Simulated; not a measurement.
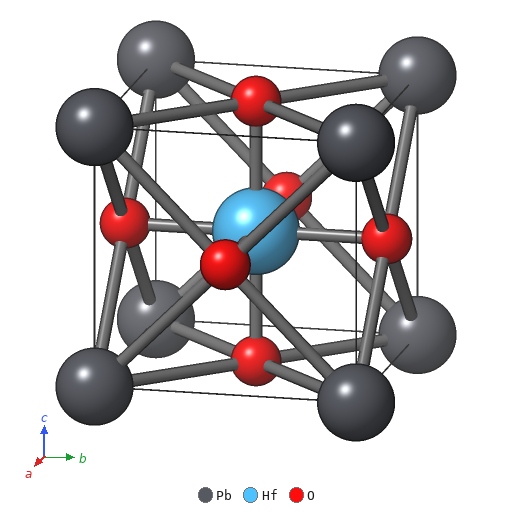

System: HfPbO₃, space group Pm-3m (No. 221) (cell built by us, not taken from a database). The picture shows the conventional cell.

Input of the run:
```
crystal:
  lattice:
    - [4.1188877393, 0.0, 0.0]
    - [0.0, 4.1188877393, 0.0]
    - [0.0, 0.0, 4.1188877393]
  atoms:
    - { symbol: Pb, position: [0.0, 0.0, 0.0] }
    - { symbol: Hf, position: [0.5, 0.5, 0.5] }
    - { symbol: O, position: [0.5, 0.5, 0.0] }
    - { symbol: O, position: [0.5, 0.0, 0.5] }
    - { symbol: O, position: [0.0, 0.5, 0.5] }
kpoints:
  mp_grid: { grid: [6, 6, 6] }
hamiltonian:
  xc: pbesol
scf:
  occupations: { method: fixed }
phonons:
  method: dfpt
  dielectric: true
  qpoints: [[0, 0, 0]]
  rigid_motions: translations
```

Command:
```bash
dft run input.yaml --threads 2 --pin off --max-ram 20275MiB --backend cpu --events-out ev --progress --plain --runs-dir out
```

Method: perturbation theory at the zone centre of a relaxed insulator, optical modes (intensities summed over a level), dielectric tensors and Born charges, a negative frequency is imaginary, spin-unpolarised plane waves. Level: PBEsol, no spin-orbit coupling.

periodic directions 3; potentials PAW; wave cutoff 420 eV; k mesh 6×6×6.

Describe the result: the infrared spectrum of the zone-centre phonons.

Three modes are imaginary, the softest at 119.7i cm⁻¹, so the structure is dynamically unstable. The strongest infrared line is at 569.3 cm⁻¹, followed by 140.6 (58 % of it).

```tsv
frequency (cm⁻¹)	degeneracy	infrared ((debye/Å)²/amu)
-119.7	3	68.8
107.9	3	0
140.6	3	35.5
569.3	3	60.8
```

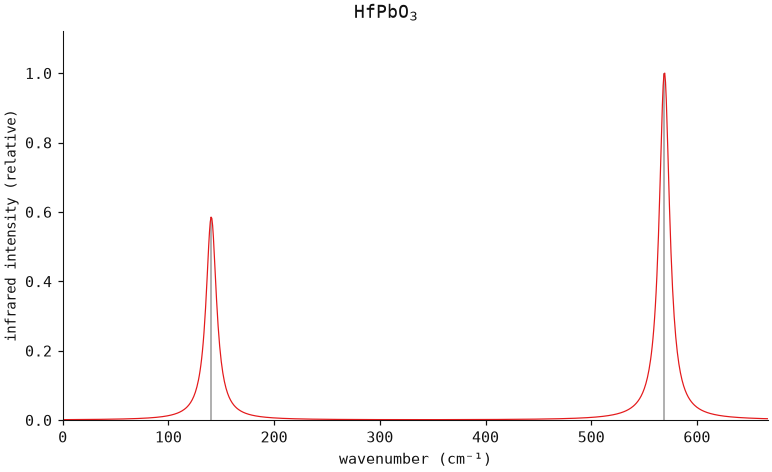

Lines are broadened by Lorentzians of 12 cm⁻¹ full width; the spectrum is scaled to its strongest line. These are zero-field (TO) frequencies; inactive modes don't show. Modes with imaginary frequency are left out of the spectrum.

Keep in mind: response not fully shown to be converged on the k mesh.

Time and hardware: a run of the PBEsol phonon calculation behind this took 58 s of wall time on 2 threads of AMD EPYC 7R13 (Zen 3), with a peak memory of 1.3 GiB. The host was shared with other jobs. The program was a development build.
